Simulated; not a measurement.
System: PtSe₂.

Calculation: relaxed lattice of one prototype by several density functionals, zero stress, symmetry kept, spin-unpolarised plane waves.

```json
{"setting": "prototype", "value": "CdCl2 (3R octahedral) bulk"}
{"setting": "atoms in cell", "value": "3"}
{"setting": "periodic directions", "value": "3"}
```

Predict the volume per atom by functional. The cases: r2SCAN+rVV10; PBE-D4; PBE-D3(BJ).

PBE-D3(BJ) gives 21.990 Å³, PBE-D4 22.052 Å³ and r2SCAN+rVV10 22.660 Å³.

| functional | volume per atom (Å³) | lattice constant a (Å) | lattice constant c (Å) |
| --- | --- | --- | --- |
| r2SCAN+rVV10 | 22.660 | 3.691 | 17.282 |
| PBE-D4 | 22.052 | 3.711 | 16.643 |
| PBE-D3(BJ) | 21.990 | 3.710 | 16.602 |

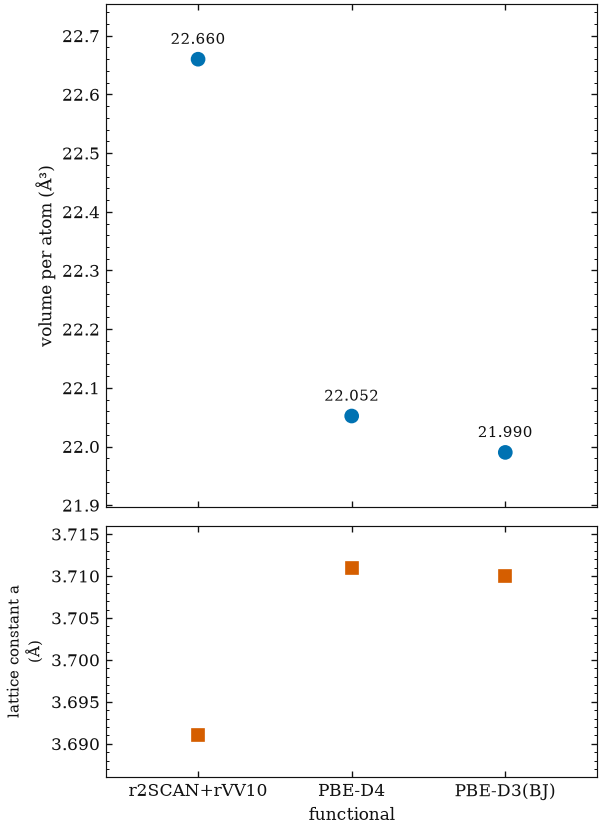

Cost: 3 timed runs behind this (inputs of 3 atoms) needed 12 to 76 s of wall time each, on 2 threads of Arm Neoverse V1. The hosts were shared with other jobs. The program was a development build.
